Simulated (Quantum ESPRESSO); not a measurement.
**Electronic-structure run, with input and output: VAs (part 3 of 3)**

VAs (Pm-3m, 2 atoms in the cell); Kohn-Sham DFT of a periodic cell, LDA, JTH 2.0 LDA, spin-polarised (Quantum ESPRESSO 7.5); cutoff 489.81 eV, 9×9×9 k-mesh, fermi-dirac of 0.05 eV, collinear spins. The structure was built on a prototype by a generator; it need not be a known phase.

Geometry of the input (Å; fractional positions):
```
3.0681  0.0000  0.0000
0.0000  3.0681  0.0000
0.0000  0.0000  3.0681
V  0.0000  0.0000  0.0000
As 0.5000  0.5000  0.5000
```

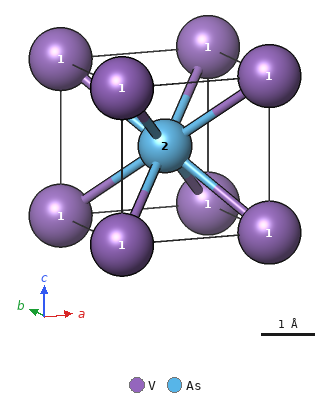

**Figure 1.** The structure as given in the input (ball-and-stick view of the cell of the calculation, seen slightly off an axis; atoms are numbered from 1 in the order of the input).

## Output, continued
```
   -47.0976 -21.3475 -21.2941 -21.2306 -19.1561 -19.1491 -19.1487 -19.1441
   -19.1371   4.2746  11.1576  13.2941  15.6377  15.6539  17.0402  18.0564
    18.8579  21.0109  23.9384  25.5181  29.0925  29.1703  30.5469  33.0114

          k = 0.0000 0.2222 0.4444 (   715 PWs)   bands (ev):

   -47.0948 -21.3785 -21.2913 -21.2280 -19.1556 -19.1506 -19.1480 -19.1461
   -19.1310   4.8669  10.0142  13.5913  15.5031  15.5155  17.1104  18.3311
    19.3172  21.3379  22.9066  25.2405  28.2727  29.1838  29.9781  33.4052

          k = 0.0000 0.3333 0.3333 (   714 PWs)   bands (ev):

   -47.0933 -21.3436 -21.3372 -21.2249 -19.1542 -19.1523 -19.1507 -19.1466
   -19.1309   4.8273  11.5148  12.1617  15.5841  15.9330  16.7606  18.1859
    18.5291  20.8881  22.4213  25.9376  29.6032  29.7734  31.2740  32.2567

          k = 0.0000 0.3333 0.4444 (   712 PWs)   bands (ev):

   -47.0906 -21.3704 -21.3359 -21.2212 -19.1569 -19.1513 -19.1509 -19.1493
   -19.1259   5.2914  10.8199  12.4282  15.3276  16.0145  16.7536  18.3154
    18.5711  20.7038  21.5082  26.3156  29.2628  29.7549  30.7993  32.4091

          k = 0.0000 0.4444 0.4444 (   700 PWs)   bands (ev):

   -47.0878 -21.3655 -21.3646 -21.2167 -19.1609 -19.1524 -19.1517 -19.1495
   -19.1216   5.6324  11.5160  11.6954  14.8400  16.4196  16.5588  18.2488
    18.3728  20.1762  20.9055  27.5131  28.6985  29.7766  31.2413  31.9920

          k = 0.1111 0.1111 0.1111 (   718 PWs)   bands (ev):

   -47.1079 -21.2607 -21.2563 -21.2563 -19.1590 -19.1590 -19.1454 -19.1454
   -19.1436   2.8111  14.0878  14.0878  15.1398  16.6354  16.6354  18.4534
    18.4534  18.5420  25.2253  26.6289  26.6289  30.9120  31.5859  31.5859

          k = 0.1111 0.1111 0.2222 (   715 PWs)   bands (ev):

   -47.1041 -21.3018 -21.2552 -21.2545 -19.1588 -19.1502 -19.1467 -19.1445
   -19.1440   3.3029  12.6589  14.2128  15.0171  15.9950  16.9560  17.9500
    19.0446  19.4972  25.8579  26.3209  28.4164  29.3332  29.4532  31.6358

          k = 0.1111 0.1111 0.3333 (   713 PWs)   bands (ev):

   -47.0998 -21.3511 -21.2525 -21.2511 -19.1585 -19.1481 -19.1449 -19.1436
   -19.1398   4.0193  10.8851  14.3192  15.1593  15.6126  17.1794  18.0166
    19.5702  20.5218  25.7595  25.9206  26.8067  27.5448  31.7082  32.6824

          k = 0.1111 0.1111 0.4444 (   711 PWs)   bands (ev):

   -47.0970 -21.3831 -21.2511 -21.2484 -19.1582 -19.1486 -19.1457 -19.1429
   -19.1332   4.6709   9.6442  14.3451  15.1915  15.4826  17.2749  18.3853
    19.9562  21.2645  24.8728  25.7311  26.3286  26.4215  31.6947  33.2977

          k = 0.1111 0.2222 0.2222 (   714 PWs)   bands (ev):

   -47.1004 -21.3008 -21.2941 -21.2513 -19.1544 -19.1478 -19.1474 -19.1453
   -19.1439   3.7591  12.8678  13.0290  14.9420  15.9862  16.7240  18.4028
    18.4762  19.8947  25.5098  27.2381  28.1946  29.3162  29.7201  30.2443

          k = 0.1111 0.2222 0.3333 (   712 PWs)   bands (ev):

   -47.0961 -21.3456 -21.2926 -21.2471 -19.1531 -19.1510 -19.1478 -19.1440
   -19.1368   4.4146  11.3002  13.2862  15.2331  15.7714  16.8278  18.2040
    18.7126  20.5134  24.1434  26.6857  27.2533  28.9733  30.8018  32.7995

          k = 0.1111 0.2222 0.4444 (   715 PWs)   bands (ev):

   -47.0933 -21.3766 -21.2898 -21.2442 -19.1534 -19.1525 -19.1477 -19.1444
   -19.1306   4.9939  10.1666  13.4738  15.4650  15.6456  16.9018  18.3830
    18.7160  21.0335  23.1176  26.1865  26.5227  28.8874  31.9164  32.9721

          k = 0.1111 0.3333 0.3333 (   712 PWs)   bands (ev):

   -47.0919 -21.3416 -21.3365 -21.2417 -19.1548 -19.1498 -19.1493 -19.1455
   -19.1309   4.9694  11.6613  12.1283  15.4586  15.8078  16.7371  18.0915
    18.3766  20.5824  22.5946  26.4496  28.1113  28.5901  32.9431  33.1438

          k = 0.1111 0.3333 0.4444 (   710 PWs)   bands (ev):

   -47.0891 -21.3692 -21.3349 -21.2381 -19.1573 -19.1500 -19.1482 -19.1473
   -19.1258   5.4379  10.9028  12.3690  15.4504  15.9734  16.7351  17.8036
    18.4045  20.7241  21.6612  26.5213  27.1183  29.6561  32.3492  33.9410

          k = 0.1111 0.4444 0.4444 (   709 PWs)   bands (ev):

   -47.0864 -21.3647 -21.3639 -21.2341 -19.1592 -19.1513 -19.1504 -19.1461
   -19.1215   5.7984  11.5027  11.6341  15.0550  16.4498  16.7282  17.2628
    18.4006  20.4792  20.9349  26.8578  27.2035  29.7834  32.4919  33.8005

          k = 0.2222 0.2222 0.2222 (   717 PWs)   bands (ev):

   -47.0967 -21.2955 -21.2922 -21.2922 -19.1499 -19.1472 -19.1472 -19.1444
   -19.1444   4.1923  13.0457  13.0457  13.7916  16.3025  16.3025  18.2896
    19.2228  19.2228  25.2611  27.3475  27.3475  29.5281  29.5281  30.7923

          k = 0.2222 0.2222 0.3333 (   714 PWs)   bands (ev):

   -47.0924 -21.3409 -21.2901 -21.2872 -19.1536 -19.1474 -19.1463 -19.1436
   -19.1355   4.8119  11.6565  13.0411  14.4161  16.0639  16.6000  17.9106
    18.8148  20.1020  24.1051  25.4226  27.0593  29.7967  31.0313  33.4016

          k = 0.2222 0.2222 0.4444 (   712 PWs)   bands (ev):

   -47.0897 -21.3717 -21.2887 -21.2825 -19.1561 -19.1480 -19.1456 -19.1431
   -19.1292   5.3535  10.5761  13.0237  15.2802  15.9802  16.5886  17.5835
    18.5754  20.8476  23.4242  24.1384  26.7647  30.0185  32.4330  33.9515

          k = 0.2222 0.3333 0.3333 (   713 PWs)   bands (ev):

   -47.0883 -21.3365 -21.3347 -21.2839 -19.1555 -19.1477 -19.1449 -19.1403
   -19.1308   5.3752  11.9927  12.0398  14.4338  16.1919  16.7303  17.3440
    18.8812  20.1823  22.9863  25.0136  25.8750  30.7692  32.8342  33.6414

          k = 0.2222 0.3333 0.4444 (   707 PWs)   bands (ev):

   -47.0855 -21.3661 -21.3323 -21.2808 -19.1565 -19.1483 -19.1447 -19.1395
   -19.1255   5.8588  11.0922  12.1969  15.0262  16.0305  16.7526  17.1319
    18.6214  20.7143  22.0257  24.4119  25.6612  31.3704  32.1043  35.1051

          k = 0.2222 0.4444 0.4444 (   705 PWs)   bands (ev):

   -47.0828 -21.3626 -21.3623 -21.2779 -19.1550 -19.1486 -19.1473 -19.1374
   -19.1214   6.2841  11.4493  11.4846  14.9579  15.7555  17.1589  17.1928
    18.5058  20.6545  21.0268  24.8182  25.0193  30.5311  32.5017  36.8862

          k = 0.3333 0.3333 0.3333 (   705 PWs)   bands (ev):

   -47.0841 -21.3328 -21.3328 -21.3296 -19.1550 -19.1451 -19.1451 -19.1307
   -19.1307   5.9597  11.9338  11.9338  13.6384  16.7808  16.7808  16.8803
    19.6341  19.6341  23.1526  23.8844  23.8844  30.8870  34.2637  34.2637

          k = 0.3333 0.3333 0.4444 (   701 PWs)   bands (ev):

   -47.0814 -21.3627 -21.3315 -21.3268 -19.1536 -19.1464 -19.1434 -19.1308
   -19.1244   6.4739  11.2610  11.8622  13.7181  16.6898  16.8360  17.4296
    18.8932  20.5911  22.2817  22.6915  24.0222  29.7357  34.8317  36.3291

          k = 0.3333 0.4444 0.4444 (   693 PWs)   bands (ev):

   -47.0787 -21.3605 -21.3603 -21.3271 -19.1498 -19.1454 -19.1443 -19.1276
   -19.1212   7.0297  11.3232  11.3583  13.0544  16.8207  17.7485  17.7583
    18.8411  20.4874  21.1561  22.9461  23.0149  28.3679  36.1987  39.2476

          k = 0.4444 0.4444 0.4444 (   696 PWs)   bands (ev):

   -47.0761 -21.3594 -21.3594 -21.3583 -19.1456 -19.1433 -19.1433 -19.1212
   -19.1212   7.7826  11.2220  11.2220  11.7368  18.0174  18.0174  18.4435
    19.6840  19.6840  21.3467  21.3467  21.7971  27.0001  40.1429  41.6689

     the Fermi energy is    16.6151 ev

!    total energy              =    -560.96454974 Ry
     total all-electron energy =      -560.964550 Ry
     estimated scf accuracy    <          1.3E-11 Ry
     smearing contrib. (-TS)   =      -0.00144959 Ry
     internal energy E=F+TS    =    -560.96310015 Ry

     The total energy is F=E-TS. E is the sum of the following terms:
     one-electron contribution =    -178.97468591 Ry
     hartree contribution      =      81.02559855 Ry
     xc contribution           =     -38.66793609 Ry
     ewald contribution        =    -246.75370223 Ry
     one-center paw contrib.   =    -177.59237446 Ry

     total magnetization       =    -0.00 Bohr mag/cell
     absolute magnetization    =     0.00 Bohr mag/cell

     convergence has been achieved in  16 iterations

     Forces acting on atoms (cartesian axes, Ry/au):

     atom    1 type  1   force =     0.00000000    0.00000000    0.00000000
     atom    2 type  2   force =     0.00000000    0.00000000    0.00000000

     Total force =     0.000000     Total SCF correction =     0.000000

     Computing stress (Cartesian axis) and pressure

          total   stress  (Ry/bohr**3)                   (kbar)     P=      -98.01
  -0.00066625   0.00000000   0.00000000          -98.01        0.00        0.00
   0.00000000  -0.00066625   0.00000000            0.00      -98.01        0.00
   0.00000000   0.00000000  -0.00066625            0.00        0.00      -98.01

=------------------------------------------------------------------------------=
   JOB DONE.
=------------------------------------------------------------------------------=
```

## File pp_density.out
```
This program is part of the open-source Quantum ESPRESSO suite
     for quantum simulation of materials; please cite
         "P. Giannozzi et al., J. Phys.:Condens. Matter 21 395502 (2009);
         "P. Giannozzi et al., J. Phys.:Condens. Matter 29 465901 (2017);
         "P. Giannozzi et al., J. Chem. Phys. 152 154105 (2020);
          URL
     in publications or presentations arising from this work. More details at

     ./tmp/pwscf.save/
     file V.LDA_PW-JTH.UPF: wavefunction(s)  3P 0P 3D 0D renormalized
     file As.LDA_PW-JTH.UPF: wavefunction(s)  4S 0S 0P 3D 0D renormalized

     IMPORTANT: XC functional enforced from input :
     Exchange-correlation= PW
                           (   1   4   0   0   0   0   0)
     Any further DFT definition will be discarded
     Please, verify this is what you really want

     G-vector sticks info
     --------------------
     sticks:   dense  smooth     PW     G-vecs:    dense   smooth      PW
     Sum         577     385    121                10395     5695    1021

     Using Slab Decomposition

     Check: negative core charge=   -0.000006

     Calling punch_plot, plot_num =   0
     Writing data to file  density.dat
     Reading data from file  density.dat

     Writing data to be plotted to file density.cube
     Plot Type: 3D                     Output format: Gaussian cube

=------------------------------------------------------------------------------=
   JOB DONE.
=------------------------------------------------------------------------------=
```

## File pp_potential.out
```
This program is part of the open-source Quantum ESPRESSO suite
     for quantum simulation of materials; please cite
         "P. Giannozzi et al., J. Phys.:Condens. Matter 21 395502 (2009);
         "P. Giannozzi et al., J. Phys.:Condens. Matter 29 465901 (2017);
         "P. Giannozzi et al., J. Chem. Phys. 152 154105 (2020);
          URL
     in publications or presentations arising from this work. More details at

     ./tmp/pwscf.save/
     file V.LDA_PW-JTH.UPF: wavefunction(s)  3P 0P 3D 0D renormalized
     file As.LDA_PW-JTH.UPF: wavefunction(s)  4S 0S 0P 3D 0D renormalized

     IMPORTANT: XC functional enforced from input :
     Exchange-correlation= PW
                           (   1   4   0   0   0   0   0)
     Any further DFT definition will be discarded
     Please, verify this is what you really want

     G-vector sticks info
     --------------------
     sticks:   dense  smooth     PW     G-vecs:    dense   smooth      PW
     Sum         577     385    121                10395     5695    1021

     Using Slab Decomposition

     Check: negative core charge=   -0.000006

     Calling punch_plot, plot_num =  11
     Writing data to file  potential.dat
     Reading data from file  potential.dat

     Writing data to be plotted to file potential.cube
     Plot Type: 3D                     Output format: Gaussian cube

=------------------------------------------------------------------------------=
   JOB DONE.
=------------------------------------------------------------------------------=
```

## File pp_spin.out
```
This program is part of the open-source Quantum ESPRESSO suite
     for quantum simulation of materials; please cite
         "P. Giannozzi et al., J. Phys.:Condens. Matter 21 395502 (2009);
         "P. Giannozzi et al., J. Phys.:Condens. Matter 29 465901 (2017);
         "P. Giannozzi et al., J. Chem. Phys. 152 154105 (2020);
          URL
     in publications or presentations arising from this work. More details at

     ./tmp/pwscf.save/
     file V.LDA_PW-JTH.UPF: wavefunction(s)  3P 0P 3D 0D renormalized
     file As.LDA_PW-JTH.UPF: wavefunction(s)  4S 0S 0P 3D 0D renormalized

     IMPORTANT: XC functional enforced from input :
     Exchange-correlation= PW
                           (   1   4   0   0   0   0   0)
     Any further DFT definition will be discarded
     Please, verify this is what you really want

     G-vector sticks info
     --------------------
     sticks:   dense  smooth     PW     G-vecs:    dense   smooth      PW
     Sum         577     385    121                10395     5695    1021

     Using Slab Decomposition

     Check: negative core charge=   -0.000006

     Calling punch_plot, plot_num =   6
     Writing data to file  spin.dat
     Reading data from file  spin.dat

     Writing data to be plotted to file spin.cube
     Plot Type: 3D                     Output format: Gaussian cube

=------------------------------------------------------------------------------=
   JOB DONE.
=------------------------------------------------------------------------------=
```

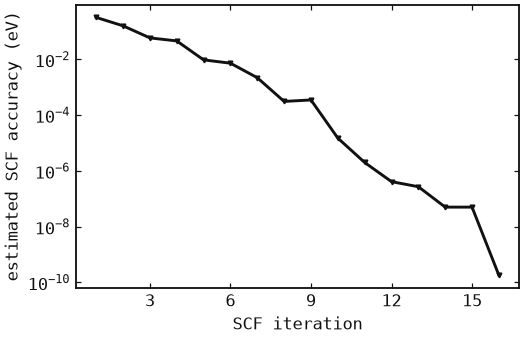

**Figure 2.** Convergence of the self-consistent field: estimated SCF accuracy against the iteration. The field takes 16 iterations in all.

## Key numbers

```tsv
quantity	value
outcome	converged
space group (tolerance 0.01 Å)	Pm-3m (221)
electrons treated	28
free energy	−7632.3115 eV
Fermi energy of the self-consistent step	16.615 eV
gap on the k-point mesh	none (metallic)
net moment of the cell	0.00 μB
integrated absolute moment	0.00 μB
pressure	−9.80 GPa
largest force (length of the vector)	under 0.001 eV/Å
wall time	68 s
peak memory	0.09 GiB
```

## Notes

The cell is under a tension of 9.8 GPa at this level, so it is not at its volume of zero pressure.

Hardware used: one thread of Arm Neoverse V1. The host was shared with other jobs.
